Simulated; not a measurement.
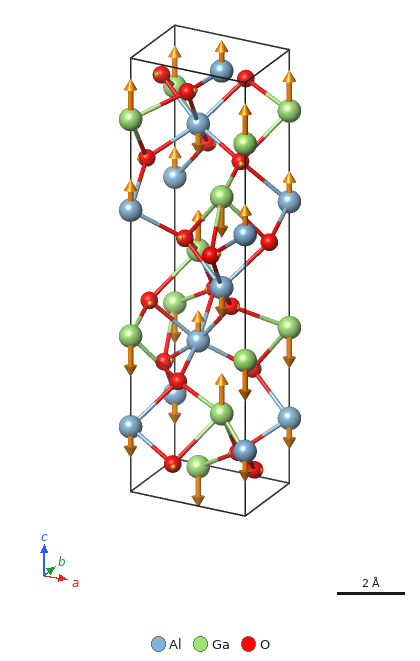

The lowest optical mode of crystalline AlGaO$_{3}$ (a generated structure), space group R3c (No. 161), at the zone centre. Displacements are drawn as orange arrows; their common scale and sign are arbitrary. Style: ball-and-stick. Shown: the conventional cell (3 times the calculation's cell), slightly off an axis. Lengths and directions refer to the drawn axes.

Level of theory: DFT PBE, scalar-relativistic, plane waves, PAW.

Input file:
```yaml
crystal:
  lattice:
    - [2.4667463317, 1.4241766586, 4.4453936236]
    - [-2.4667463317, 1.4241766586, 4.4453936236]
    - [0.0, -2.8483533173, 4.4453936236]
  atoms:
    - { symbol: Al, position: [0.3505242963, 0.3505242963, 0.3505242963] }
    - { symbol: Al, position: [0.8505242963, 0.8505242963, 0.8505242963] }
    - { symbol: Ga, position: [0.1411532952, 0.1411532952, 0.1411532952] }
    - { symbol: Ga, position: [0.6411532952, 0.6411532952, 0.6411532952] }
    - { symbol: O, position: [0.2334483341, 0.5664912896, 0.958382785] }
    - { symbol: O, position: [0.5664912896, 0.958382785, 0.2334483341] }
    - { symbol: O, position: [0.958382785, 0.2334483341, 0.5664912896] }
    - { symbol: O, position: [0.7334483341, 0.458382785, 0.0664912896] }
    - { symbol: O, position: [0.458382785, 0.0664912896, 0.7334483341] }
    - { symbol: O, position: [0.0664912896, 0.7334483341, 0.458382785] }
basis:
  ecutwfc: 420
kpoints:
  mp_grid: { grid: [6, 6, 6] }
hamiltonian:
  xc: pbe
scf:
  occupations: { method: fixed }
output:
  eigenvalues: true
phonons:
  method: dfpt
  dielectric: true
  rigid_motions: translations
  eigenvectors: true
```

Command:
```bash
dft run input.yaml --threads 1 --pin off --max-ram 2560MiB --backend cpu --events-out ev --progress --plain --runs-dir out
```

Frequencies are those without the non-analytic (LO–TO) term.

Q: Is this crystal at a minimum with respect to the drawn distortion?

A: Yes: this softest mode has a real frequency, and so have all others here. That speaks for this wave vector alone: the rest of the zone isn't judged here. This is the A₂ mode at 180 cm⁻¹, the lowest optical level, silent by symmetry (neither infrared- nor Raman-active). Atoms of one kind move against one another, with no net shift of any sublattice; the kinetic energy is shared as Ga 84 %, Al 15 %, O 1 %.

The PBE phonon run behind this took 11 min of wall time on one thread of Intel Xeon Platinum 8259CL (Skylake/Cascade Lake), with a peak memory of 1.9 GiB. The host was shared, so the time is rough. The program was a development build.
